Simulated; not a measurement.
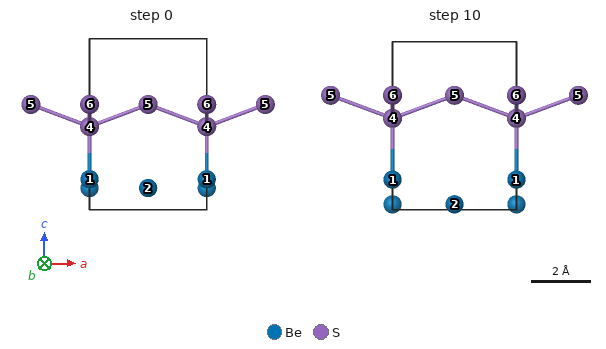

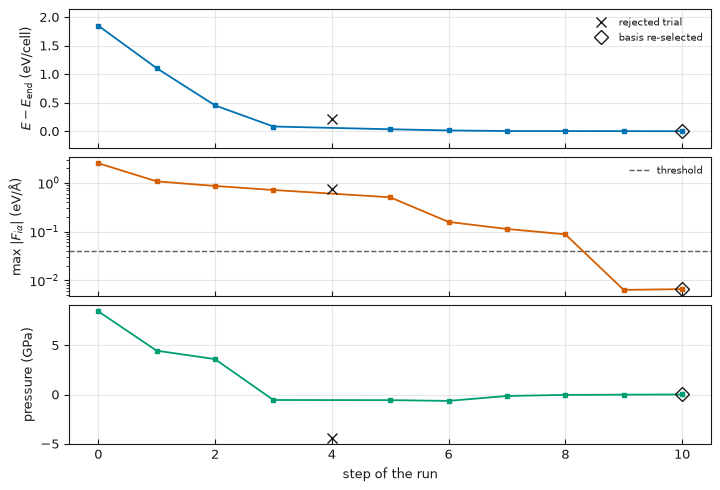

First and last geometry of a relaxation of crystalline BeS (a generated structure, set up in P4mm) (coarse preliminary run), with the history of the run. A ball-and-stick model of the cell of the calculation, seen along the b axis.

These are results of DFT PBE, scalar-relativistic, plane waves, PAW, not measurements. (plane-wave cutoff 420 eV; k-point mesh 4 × 4 × 4; occupations gaussian; smearing width 0.1 eV; no spin polarisation; cell and atoms relaxed; force threshold 0.04 eV/Å; at most 70 steps)

Did the run converge, and what did it change?

It converged. The largest moves relative to the cell, 0.55 Å, are those of Be atoms. By element the largest moves are Be 0.55 Å, S 0.38 Å. Cell: a = b 4.033 → 4.264 Å (+5.7 %), c 5.883 → 5.783 Å (−1.7 %). Volume +9.9 %. Some distances before and after: Be–S 3.007 → 2.031 Å, Be–S 1.811 → 2.107 Å, S–S 2.155 → 2.275 Å. New near contacts form: Be–S (3.01 → 2.03 Å). The space group stays P4mm (No. 99). The energy falls by 1.850 eV per cell of the calculation in 8 accepted moves (10 points after the start). Largest force component: 2.5 eV/Å at the start, 0.0066 eV/Å at the end. Pressure: 8.45 GPa at the start and 0.01 GPa at the end. The line search rejected the trial step at point 4 of the run, counted from 0. The SCF was repeated once at an unchanged geometry on a basis and grid sized afresh for the cell, which shifted the energy by 1.9 meV per cell of the calculation at most.

```
step  E − E(0), meV/atom  largest force component, eV/Å  pressure, GPa  volume, Å³/atom                      note
   0                0.00                         2.5316           8.45           15.951                          
   1             -124.09                         1.0753           4.45           15.659                          
   2             -232.85                         0.8644           3.59           15.505                          
   3             -294.58                         0.7147          -0.56           17.426                          
   4             -272.56                         0.7520          -4.41           18.938                  rejected
   5             -302.60                         0.5069          -0.57           17.643                          
   6             -306.04                         0.1586          -0.65           17.831                          
   7             -307.71                         0.1134          -0.15           17.594                          
   8             -307.91                         0.0884          -0.04           17.535                          
   9             -308.01                         0.0064          -0.01           17.526                          
  10             -308.32                         0.0066           0.01           17.526  same geometry, new basis
```

Limits of the set-up: the k-point mesh may be coarse for a cell with partly filled bands.

Run time: the PBE cell relaxation behind this (6 atoms in its input) took 30 s of wall time on one thread of Intel Xeon Platinum 8488C (Sapphire Rapids), with a peak memory of 0.38 GiB. The command was `dft run input.yaml --threads 1 --pin off --max-ram 2560MiB --backend cpu --events-out ev --progress --plain --runs-dir out`. The host was shared, and the program was a development build.
